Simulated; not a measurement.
# Rb on Al(111): change of the work function, part 3 of 6

Wanted: Δφ(θ) for Rb/Al(111), starting from the hcp site.

Plane-wave DFT, PBE-D3(BJ), built-in PAW.

So far, work function, upper face (eV): step 2 (the clean slab) 4.00; step 3 (65 atoms, coverage 0.0625 ML, cell 4x4) 2.37.

### Step 4. Adsorbate added, k-mesh 4×4×1, coverage 0.111 ML

System of this step: Rb/Al(111). The cell holds 37 atoms: 36 Al and 1 Rb. Its edges and angles: a = 8.591 Å, b = 8.591 Å, c = 28.047 Å, α = 90.0°, β = 90.0°, γ = 60.0°. Vacuum lies along c.

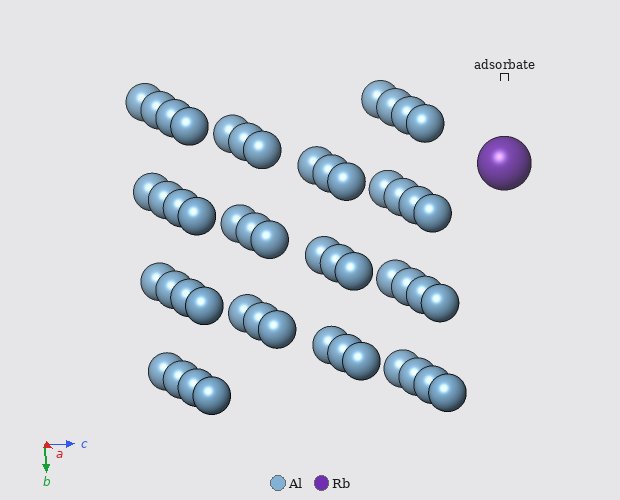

The cell of this step (aluminium light blue, rubidium purple). Some periodic images of atoms are drawn too.

Another coverage, to see how the dipoles act on each other as their distance changes.

The input, input.yaml:

```yaml
crystal:
  lattice:
    - [8.5913473915, 0.0, 0.0]
    - [4.2956736957, 7.4403250937, 0.0]
    - [0.0, 0.0, 28.0472784142]
  atoms:
    - { symbol: Al, position: [0.0, 0.0, 0.3208867494] }
    - { symbol: Al, position: [0.1111111111, 0.1111111111, 0.4042555724] }
    - { symbol: Al, position: [0.2222222222, 0.2222222222, 0.4841018931] }
    - { symbol: Al, position: [0.0, 0.0, 0.5658800681] }
    - { symbol: Al, position: [0.0, 0.3333333333, 0.3208867494] }
    - { symbol: Al, position: [0.1111111111, 0.4444444444, 0.4042555724] }
    - { symbol: Al, position: [0.2222222222, 0.5555555556, 0.4841018931] }
    - { symbol: Al, position: [0.0, 0.3333333333, 0.5658800681] }
    - { symbol: Al, position: [0.0, 0.6666666667, 0.3208867494] }
    - { symbol: Al, position: [0.1111111111, 0.7777777778, 0.4042555724] }
    - { symbol: Al, position: [0.2222222222, 0.8888888889, 0.4841018931] }
    - { symbol: Al, position: [0.0, 0.6666666667, 0.5658800681] }
    - { symbol: Al, position: [0.3333333333, 0.0, 0.3208867494] }
    - { symbol: Al, position: [0.4444444444, 0.1111111111, 0.4042555724] }
    - { symbol: Al, position: [0.5555555556, 0.2222222222, 0.4841018931] }
    - { symbol: Al, position: [0.3333333333, 0.0, 0.5658800681] }
    - { symbol: Al, position: [0.3333333333, 0.3333333333, 0.3208867494] }
    - { symbol: Al, position: [0.4444444444, 0.4444444444, 0.4042555724] }
    - { symbol: Al, position: [0.5555555556, 0.5555555556, 0.4841018931] }
    - { symbol: Al, position: [0.3333333333, 0.3333333333, 0.5658800681] }
    - { symbol: Al, position: [0.3333333333, 0.6666666667, 0.3208867494] }
    - { symbol: Al, position: [0.4444444444, 0.7777777778, 0.4042555724] }
    - { symbol: Al, position: [0.5555555556, 0.8888888889, 0.4841018931] }
    - { symbol: Al, position: [0.3333333333, 0.6666666667, 0.5658800681] }
    - { symbol: Al, position: [0.6666666667, 0.0, 0.3208867494] }
    - { symbol: Al, position: [0.7777777778, 0.1111111111, 0.4042555724] }
    - { symbol: Al, position: [0.8888888889, 0.2222222222, 0.4841018931] }
    - { symbol: Al, position: [0.6666666667, 0.0, 0.5658800681] }
    - { symbol: Al, position: [0.6666666667, 0.3333333333, 0.3208867494] }
    - { symbol: Al, position: [0.7777777778, 0.4444444444, 0.4042555724] }
    - { symbol: Al, position: [0.8888888889, 0.5555555556, 0.4841018931] }
    - { symbol: Al, position: [0.6666666667, 0.3333333333, 0.5658800681] }
    - { symbol: Al, position: [0.6666666667, 0.6666666667, 0.3208867494] }
    - { symbol: Al, position: [0.7777777778, 0.7777777778, 0.4042555724] }
    - { symbol: Al, position: [0.8888888889, 0.8888888889, 0.4841018931] }
    - { symbol: Al, position: [0.6666666667, 0.6666666667, 0.5658800681] }
    - { symbol: Rb, position: [0.2222222222, 0.2222222222, 0.6791132506] }
kpoints:
  mp_grid: { grid: [4, 4, 1] }
hamiltonian:
  xc: pbe
  dispersion: d3bj
scf:
  occupations: { method: fermi_dirac, width: 0.1 }
  convergence: { dr2_threshold: 1.0e-08 }
efield:
  axis: 3
  dipole_correction: true
  ramp_position: 0.97
  ramp_width: 0.06
relax:
  f_tol: 0.02
  max_steps: 60
  constraints:
    - { sites: [0, 1, 4, 5, 8, 9, 12, 13, 16, 17, 20, 21, 24, 25, 28, 29, 32, 33] }
output:
  bader: true
  write_potential: true
  write_density: true
  volumetric_format: npy
```

The run is started by

```bash
$ dft run input.yaml --threads 4 --pin off --max-ram 6144MiB --backend cpu --events-out ev --progress --plain --runs-dir out
```

Numbers of over 12 decimals in the logs are rounded to 6 here.

Log:

```text
[...]
Crystal: 37 atoms, lattice volume = 1792.850 Å³
Basis set: ecut = 420 eV, 35043 PW (Γ), exchange–correlation on 120×120×384 points (8 copies of the dense FFT grid, shifted against one another)
Bands: 96, of which v1, the nominal top of the filled ones, is band 59 counted from 1 (58 counted from 0)
Symmetry: 6 space group operations
[...]
k-points: 4 of 16 (time reversal used)
[...]
SCF iter   1: F=—  HF=-22620.973894 eV  |F-HF|=—  |Δ(HF+E_count)|=         —  Δρ=1.32e-3  dr2=2.98e-1  ethr=1.77e-3  p=0.928 e·Å  D=9.37e-2 V/Å  ΔV_dip=-2.63 eV  dr2_dipole=4.75e-2  V_vac-E_F(+/−)=1.31/3.94 eV  ⟨swp⟩=20.0  Hψ=3759  notcnv=0  defer=3
[...]
SCF iter   8: F=-22620.943722 eV  HF=-22620.943722 eV  |F-HF|=3.57e-10  |Δ(HF+E_count)|=   2.16e-8  Δρ=4.02e-7  dr2=7.95e-9  ethr=8.55e-12  p=0.856 e·Å  D=8.64e-2 V/Å  ΔV_dip=-2.42 eV  dr2_dipole=1.27e-10  V_vac-E_F(+/−)=1.62/4.04 eV  ⟨swp⟩=11.5  Hψ=2965  notcnv=0
SCF 1 converged in 8 iterations: F = -22620.943722 eV  dr2 = 7.95e-9
[...]
relax step   1: F+E_penalty+E_count = -22620.94372215 eV  Δ(F+E_penalty+E_count) = +0.000e0 eV  max|allowed force component| = 1.507e-1 eV/Å  Δτ_max = 0.0000 Å  (8 SCF iters, accepted)
[...]
SCF iter   7: F=-22620.963402 eV  HF=-22620.963402 eV  |F-HF|=2.08e-9  |Δ(HF+E_count)|=   6.20e-8  Δρ=3.50e-7  dr2=8.01e-9  ethr=8.55e-12  p=0.850 e·Å  D=8.58e-2 V/Å  ΔV_dip=-2.41 eV  dr2_dipole=2.08e-9  V_vac-E_F(+/−)=1.64/4.05 eV  ⟨swp⟩=9.2  Hψ=2925  notcnv=0
SCF 2 converged in 7 iterations: F = -22620.963402 eV  dr2 = 8.01e-9
relax step   2: F+E_penalty+E_count = -22620.96340192 eV  Δ(F+E_penalty+E_count) = -1.968e-2 eV  max|allowed force component| = 1.154e-1 eV/Å  Δτ_max = 0.0495 Å  (7 SCF iters, accepted)
SCF iter   1: F=—  HF=-22620.968788 eV  |F-HF|=—  |Δ(HF+E_count)|=         —  Δρ=2.68e-4  dr2=3.46e-3  ethr=1.20e-4  p=0.850 e·Å  D=8.58e-2 V/Å  ΔV_dip=-2.41 eV  dr2_dipole=4.49e-4  V_vac-E_F(+/−)=1.65/4.05 eV  ⟨swp⟩=3.2  Hψ=942  notcnv=0  defer=6
[...]
SCF iter   7: F=-22620.968232 eV  HF=-22620.968232 eV  |F-HF|=5.93e-9  |Δ(HF+E_count)|=   2.49e-8  Δρ=3.45e-7  dr2=8.28e-9  ethr=8.55e-12  p=0.839 e·Å  D=8.47e-2 V/Å  ΔV_dip=-2.37 eV  dr2_dipole=9.06e-10  V_vac-E_F(+/−)=1.68/4.05 eV  ⟨swp⟩=9.0  Hψ=2869  notcnv=0
SCF 3 converged in 7 iterations: F = -22620.968232 eV  dr2 = 8.28e-9
relax step   3: F+E_penalty+E_count = -22620.96823160 eV  Δ(F+E_penalty+E_count) = -4.830e-3 eV  max|allowed force component| = 1.282e-2 eV/Å  Δτ_max = 0.0647 Å  (7 SCF iters, accepted)
[...]
WARN: The input density's exchange-correlation potential varies sharply where the density is thin. Do not read a vacuum level from v_tot or v_xc, or from such a field of the output density. On a cell that repeats whose density bears no net charge and no dipole along the vacuum's axis use v_es (v_loc + v_h of the components); under efield.dipole_correction with no amplitude use v_es + v_field, which holds any external [...]
SCF converged after 7 iterations
Free energy (F): -22620.968232 eV
[...]
Internal energy: -22620.402177 eV  (E = F + TS)
E sigma→0 (E₀):  -22620.685204 eV
Entropy (-TS):   -0.566054 eV (-15.299 meV/atom)
Fermi energy:    0.962431 eV
Dipole field:    D = 0.084653 V/Å  (p = 0.838733 e·Å, saw-weighted, corrected)
Work function:   Φ+ = 1.6787 eV   Φ− = 4.0530 eV
[...]
--- Forces (eV/Å), atoms counted from 1 ---
  atom   1  Al     0.00789293     0.00455699     0.09039553
  atom   2  Al    -0.00531952    -0.00307123    -0.09395799
  atom   3  Al    -0.00000000     0.00000000    -0.00249419
  atom   4  Al     0.00004460     0.00002575    -0.00196420
  atom   5  Al     0.00815862    -0.00471038     0.07186804
  atom   6  Al    -0.00000000     0.00614245    -0.09395799
  atom   7  Al     0.00040393    -0.00241696     0.00016843
  atom   8  Al     0.00150058    -0.00086636     0.00202725
  atom   9  Al     0.00000000    -0.00911397     0.09039553
  atom  10  Al    -0.01932832     0.01115921    -0.08564464
  atom  11  Al     0.00229511     0.00085867     0.00016843
  atom  12  Al     0.00000000    -0.00005150    -0.00196420
  atom  13  Al    -0.00000000     0.00942077     0.07186804
  atom  14  Al     0.00531952    -0.00307123    -0.09395799
  atom  15  Al    -0.00189119     0.00155829     0.00016843
  atom  16  Al    -0.00000000     0.00173272     0.00202725
  atom  17  Al    -0.00815862    -0.00471038     0.07186804
  atom  18  Al    -0.00756931    -0.00437014    -0.06703611
  atom  19  Al    -0.00000000     0.00000000    -0.00196257
  atom  20  Al    -0.00150058    -0.00086636     0.00202725
  atom  21  Al    -0.00139559     0.00080575     0.09246197
  atom  22  Al    -0.00000000     0.00874029    -0.06703611
  atom  23  Al    -0.00229511     0.00085867     0.00016843
  atom  24  Al    -0.00028880     0.00016674    -0.00328774
  atom  25  Al    -0.00789293     0.00455699     0.09039553
  atom  26  Al     0.00000000    -0.02231843    -0.08564464
  atom  27  Al     0.00189119     0.00155829     0.00016843
  atom  28  Al    -0.00004460     0.00002575    -0.00196420
  atom  29  Al     0.00000000    -0.00161149     0.09246197
  atom  30  Al     0.00756931    -0.00437014    -0.06703611
  atom  31  Al    -0.00040393    -0.00241696     0.00016843
  atom  32  Al     0.00000000    -0.00033348    -0.00328774
  atom  33  Al     0.00139559     0.00080575     0.09246197
  atom  34  Al     0.01932832     0.01115921    -0.08564464
  atom  35  Al    -0.00000000     0.00000000     0.00169656
  atom  36  Al     0.00028880     0.00016674    -0.00328774
  atom  37  Rb    -0.00000000     0.00000000    -0.01281963
  max |Σ_I F_I| component: 1.71e-5 eV/Å
--- Band table (eV) ---
  k-point 0: bands = [... 55 lower, 0.3865, 0.4890, 0.4890, 0.5039, 0.5106, 0.5106, 0.5254, 1.2790, ... 33 higher]
  k-point 1: bands = [... 55 lower, 0.6192, 0.6283, 0.7534, 0.7563, 0.7630, 0.9132, 0.9251, 1.4836, ... 33 higher]
  k-point 2: bands = [... 55 lower, 0.9711, 1.0550, 1.1089, 1.1689, 1.1880, 1.1925, 1.1954, 1.8272, ... 33 higher]
  k-point 3: bands = [... 55 lower, 0.8562, 0.9579, 0.9747, 1.2423, 1.2624, 1.3631, 1.4240, 1.4666, ... 33 higher]
--- Relaxed structure (3 steps of the walk, 3 accepted, 0 SCFs on fresh bases) ---
  F+E_penalty+E_count = -22620.96823160 eV   max|allowed force component| = 1.282e-2 eV/Å
  atoms:
[...]
- { symbol: Al, position: [0.111111, 0.111111, 0.404256] }
    - { symbol: Al, position: [0.222222, 0.222222, 0.483989] }
    - { symbol: Al, position: [0.000176186, 0.000176186, 0.567984] }
    - { symbol: Al, position: [2.2222196305321518e-11, 0.333333, 0.320887] }
    - { symbol: Al, position: [0.111111, 0.444444, 0.404256] }
    - { symbol: Al, position: [0.221332, 0.556833, 0.484546] }
    - { symbol: Al, position: [-0.0027622, 0.334714, 0.564827] }
    - { symbol: Al, position: [-1.1111167541599798e-11, 0.666667, 0.320887] }
    - { symbol: Al, position: [0.111111, 0.777778, 0.404256] }
    - { symbol: Al, position: [0.221332, 0.888502, 0.484546] }
    - { symbol: Al, position: [0.000176186, 0.666314, 0.567984] }
    - { symbol: Al, position: [0.333333, 2.2222228436776168e-11, 0.320887] }
    - { symbol: Al, position: [0.444444, 0.111111, 0.404256] }
    - { symbol: Al, position: [0.556833, 0.221332, 0.484546] }
    - { symbol: Al, position: [0.334714, -0.0027622, 0.564827] }
    - { symbol: Al, position: [0.333333, 0.333333, 0.320887] }
    - { symbol: Al, position: [0.444444, 0.444444, 0.404256] }
    - { symbol: Al, position: [0.555556, 0.555556, 0.484629] }
    - { symbol: Al, position: [0.334714, 0.334714, 0.564827] }
    - { symbol: Al, position: [0.333333, 0.666667, 0.320887] }
    - { symbol: Al, position: [0.444444, 0.777778, 0.404256] }
    - { symbol: Al, position: [0.556833, 0.888502, 0.484546] }
    - { symbol: Al, position: [0.333358, 0.666654, 0.567243] }
    - { symbol: Al, position: [0.666667, -1.1111107654569529e-11, 0.320887] }
    - { symbol: Al, position: [0.777778, 0.111111, 0.404256] }
    - { symbol: Al, position: [0.888502, 0.221332, 0.484546] }
    - { symbol: Al, position: [0.666314, 0.000176186, 0.567984] }
    - { symbol: Al, position: [0.666667, 0.333333, 0.320887] }
    - { symbol: Al, position: [0.777778, 0.444444, 0.404256] }
    - { symbol: Al, position: [0.888502, 0.556833, 0.484546] }
    - { symbol: Al, position: [0.666654, 0.333358, 0.567243] }
    - { symbol: Al, position: [0.666667, 0.666667, 0.320887] }
    - { symbol: Al, position: [0.777778, 0.777778, 0.404256] }
    - { symbol: Al, position: [0.888889, 0.888889, 0.485096] }
    - { symbol: Al, position: [0.666654, 0.666654, 0.567243] }
    - { symbol: Rb, position: [0.222222, 0.222222, 0.675040] }
--- Bader charges: 37 sites ---
  site symbol  charge [e]  shift [e]
     0     Al      0.0211     0.0000
     1     Al     -0.0210     0.0000
     2     Al     -0.0003     0.0000
     3     Al     -0.0332     0.0000
     4     Al      0.0187     0.0000
     5     Al     -0.0210     0.0000
     6     Al     -0.0155     0.0000
     7     Al     -0.1209     0.0000
     8     Al      0.0211     0.0000
     9     Al     -0.0220     0.0000
    10     Al     -0.0155     0.0000
    11     Al     -0.0333     0.0000
    12     Al      0.0187     0.0000
    13     Al     -0.0210     0.0000
    14     Al     -0.0155     0.0000
    15     Al     -0.1209     0.0000
    16     Al      0.0187     0.0000
    17     Al     -0.0249     0.0000
    18     Al     -0.0195     0.0000
    19     Al     -0.1209     0.0000
    20     Al      0.0228     0.0000
    21     Al     -0.0249     0.0000
    22     Al     -0.0155     0.0000
    23     Al     -0.0254     0.0000
    24     Al      0.0211     0.0000
    25     Al     -0.0220     0.0000
    26     Al     -0.0155     0.0000
    27     Al     -0.0332     0.0000
    28     Al      0.0228     0.0000
    29     Al     -0.0249     0.0000
    30     Al     -0.0155     0.0000
    31     Al     -0.0253     0.0000
    32     Al      0.0228     0.0000
    33     Al     -0.0220     0.0000
    34     Al     -0.0293     0.0000
    35     Al     -0.0253     0.0000
    36     Rb      0.6960     0.0000
  estimated error of the sums over rays = 3.1e-4 e
```

It took 88 s on 4 threads of Intel Xeon 6975P-C (Granite Rapids), shared host; peak memory 3.3 GiB.

Relaxation path:

```csv
step,energy less that of the first step (eV),largest force component (eV/Å)
1,0.0000,0.1507
2,-0.0197,0.1154
3,-0.0245,0.0128
```

Forces are held to the 6 operations that the run works with; a distortion that breaks them can't arise in this run.

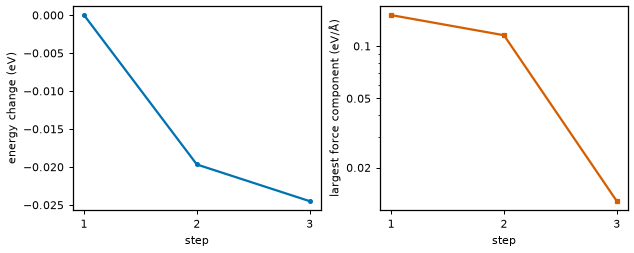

Energy and largest force along the relaxation.

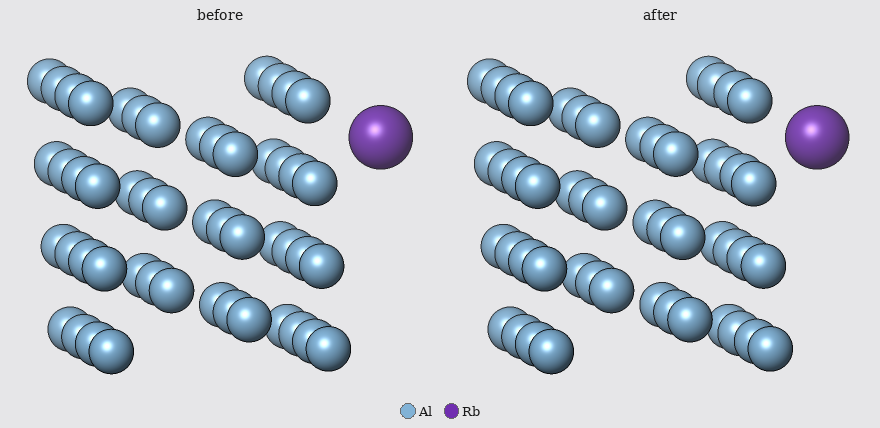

The structure before and after the relaxation, drawn at the same scale.

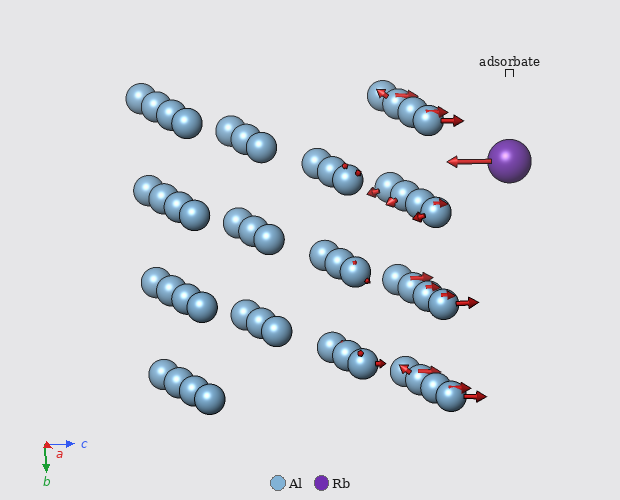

Displacements in the relaxation, exaggerated; the longest in the cell stands for 0.11 Å. Some periodic images of atoms are drawn too.

The atoms that moved most (Å):

```csv
atom,dx,dy,dz,length
Rb37,0.000,0.000,-0.114,0.114
Al4,0.002,0.001,0.059,0.059
Al28,-0.002,0.001,0.059,0.059
Al12,0.000,-0.003,0.059,0.059
Al32,0.000,0.000,0.038,0.038
Al24,0.000,0.000,0.038,0.038
Al36,0.000,0.000,0.038,0.038
Al8,-0.018,0.010,-0.030,0.036
```

The relaxed structure:

```xyz
37
Lattice="8.5913 0.0000 0.0000 4.2957 7.4403 0.0000 0.0000 0.0000 28.0473" Properties=species:S:1:pos:R:3
Al    0.0000    0.0000    9.0000
Al    1.4319    0.8267   11.3383
Al    2.8638    1.6534   13.5746
Al    0.0023    0.0013   15.9304
Al    1.4319    2.4801    9.0000
Al    2.8638    3.3068   11.3383
Al    4.2935    4.1430   13.5902
Al    1.4141    2.4904   15.8419
Al    2.8638    4.9602    9.0000
Al    4.2957    5.7869   11.3383
Al    5.7183    6.6107   13.5902
Al    2.8638    4.9576   15.9304
Al    2.8638    0.0000    9.0000
Al    4.2957    0.8267   11.3383
Al    5.7347    1.6468   13.5902
Al    2.8638   -0.0206   15.8419
Al    4.2957    2.4801    9.0000
Al    5.7276    3.3068   11.3383
Al    7.1595    4.1335   13.5925
Al    4.3135    2.4904   15.8419
Al    5.7276    4.9602    9.0000
Al    7.1595    5.7869   11.3383
Al    8.6007    6.6107   13.5902
Al    5.7277    4.9601   15.9096
Al    5.7276    0.0000    9.0000
Al    7.1595    0.8267   11.3383
Al    8.5842    1.6468   13.5902
Al    5.7253    0.0013   15.9304
Al    7.1595    2.4801    9.0000
Al    8.5913    3.3068   11.3383
Al   10.0254    4.1430   13.5902
Al    7.1595    2.4803   15.9096
Al    8.5913    4.9602    9.0000
Al   10.0232    5.7869   11.3383
Al   11.4551    6.6136   13.6056
Al    8.5912    4.9601   15.9096
Rb    2.8638    1.6534   18.9330
```

This step gave:

```
energy at zero smearing        : -22620.6852 eV
work function, upper face      : 1.679 eV
work function, lower face      : 4.053 eV
dipole along the normal        : 0.8387 e·Å
step between the vacuum levels : -2.374 eV
```

The relaxation took 3 steps and lowered the energy by 0.025 eV; the largest force on the free atoms ends at 0.013 eV/Å.

The covered face has 1.68 eV, -2.32 eV against the clean one; the bare back face has moved by +0.07 eV, a measure of how thin the slab is.

### Step 5. The covered slab, k-mesh 6×6×1, coverage 0.25 ML

System of this step: Rb/Al(111). The cell holds 17 atoms: 16 Al and 1 Rb. Cell: a = 5.728 Å, b = 5.728 Å, c = 28.047 Å, α = 90.0°, β = 90.0°, γ = 60.0°. Vacuum lies along c.

Another coverage, to see how the dipoles act on each other as their distance changes.

The input, input.yaml:

```yaml
crystal:
  lattice:
    - [5.7275649276, 0.0, 0.0]
    - [2.8637824638, 4.9602167292, 0.0]
    - [0.0, 0.0, 28.0472784142]
  atoms:
    - { symbol: Al, position: [0.0, 0.0, 0.3208867494] }
    - { symbol: Al, position: [0.1666666667, 0.1666666667, 0.4042555724] }
    - { symbol: Al, position: [0.3333333333, 0.3333333333, 0.4841018931] }
    - { symbol: Al, position: [0.0, 0.0, 0.5658800681] }
    - { symbol: Al, position: [0.0, 0.5, 0.3208867494] }
    - { symbol: Al, position: [0.1666666667, 0.6666666667, 0.4042555724] }
    - { symbol: Al, position: [0.3333333333, 0.8333333333, 0.4841018931] }
    - { symbol: Al, position: [0.0, 0.5, 0.5658800681] }
    - { symbol: Al, position: [0.5, 0.0, 0.3208867494] }
    - { symbol: Al, position: [0.6666666667, 0.1666666667, 0.4042555724] }
    - { symbol: Al, position: [0.8333333333, 0.3333333333, 0.4841018931] }
    - { symbol: Al, position: [0.5, 0.0, 0.5658800681] }
    - { symbol: Al, position: [0.5, 0.5, 0.3208867494] }
    - { symbol: Al, position: [0.6666666667, 0.6666666667, 0.4042555724] }
    - { symbol: Al, position: [0.8333333333, 0.8333333333, 0.4841018931] }
    - { symbol: Al, position: [0.5, 0.5, 0.5658800681] }
    - { symbol: Rb, position: [0.3333333333, 0.3333333333, 0.6791132506] }
kpoints:
  mp_grid: { grid: [6, 6, 1] }
hamiltonian:
  xc: pbe
  dispersion: d3bj
scf:
  occupations: { method: fermi_dirac, width: 0.1 }
  convergence: { dr2_threshold: 1.0e-08 }
efield:
  axis: 3
  dipole_correction: true
  ramp_position: 0.97
  ramp_width: 0.06
relax:
  f_tol: 0.02
  max_steps: 60
  constraints: [{ sites: [0, 1, 4, 5, 8, 9, 12, 13] }]
output:
  bader: true
  dos: { projected: true, e_range: [-8, 4] }
  write_potential: true
  write_density: true
  volumetric_format: npy
  elf: true
```

Log:

```text
[...]
Crystal: 17 atoms, lattice volume = 796.822 Å³
Basis set: ecut = 420 eV, 15693 PW (Γ), exchange–correlation on 80×80×384 points (8 copies of the dense FFT grid, shifted against one another)
Bands: 46, of which v1, the nominal top of the filled ones, is band 29 counted from 1 (28 counted from 0)
Symmetry: 6 space group operations
[...]
2     Al     -0.0215     0.0000
     3     Al     -0.0917     0.0000
     4     Al      0.0235     0.0000
     5     Al     -0.0255     0.0000
     6     Al     -0.0146     0.0000
     7     Al     -0.1184     0.0000
[...]
13     Al     -0.0337     0.0000
    14     Al     -0.0146     0.0000
    15     Al     -0.1184     0.0000
    16     Rb      0.5256     0.0000
  estimated error of the sums over rays = 3.1e-4 e
[key lines of the parts left out:]
SCF converged after 5 iterations
Free energy (F): -11869.365274 eV
Fermi energy:    1.205899 eV
Dipole field:    D = 0.073916 V/Å  (p = 0.325489 e·Å, saw-weighted, corrected)
Work function:   Φ+ = 1.9360 eV   Φ− = 4.0092 eV
```

Elapsed: 38 s, on 4 threads; peak memory 1.3 GiB.

The steps of the relaxation:

```csv
step,energy less that of the first step (eV),largest force component (eV/Å)
1,0.0000,0.1922
2,-0.0136,0.0717
3,-0.0159,0.0273
4,-0.0161,0.0123
```

The run keeps the 6 symmetry operations that it works with, so distortions that break them were not tested.

The atoms that moved most (Å):

```csv
atom,dx,dy,dz,length
Al4,0.000,0.000,0.108,0.108
Rb17,0.000,0.000,-0.056,0.056
Al16,0.012,0.007,-0.028,0.031
Al12,0.000,-0.014,-0.028,0.031
Al8,-0.012,0.007,-0.028,0.031
Al7,-0.011,0.006,0.009,0.015
Al11,0.000,-0.013,0.009,0.015
Al15,0.011,0.006,0.009,0.015
```

The relaxation took 4 steps and lowered the energy by 0.016 eV; the largest force on the free atoms ends at 0.012 eV/Å.

By hand: a sheet of dipoles makes a step −p/(ε₀A) in the electron's potential. With e/ε₀ = 180.95 V·Å, p = 0.3255 e·Å and A = 28.41 Å², that is −180.95 × (0.3255) / 28.41 = -2.073 eV, and the two vacuum levels of the run differ by -2.073 eV.

The covered face has 1.94 eV, -2.06 eV against the clean one; the bare back face has moved by +0.03 eV, a measure of how thin the slab is.

[end of part 3 of 6]

[Logs are printed without paths, hosts, clocks, repeated set-up lines and the standing remarks that a program may print on its own settings, such as how far it seeks lower states.]

[Hosts, paths, dates, database ids (printed as entryN), source tags and the programs' standing remarks are cut or masked in the printed files.]

[Maps of the electrostatic potential energy from the program leave out the sawtooth potential of an applied field or a dipole correction, so their vacuum need not be flat; planar profiles and work functions include it.]
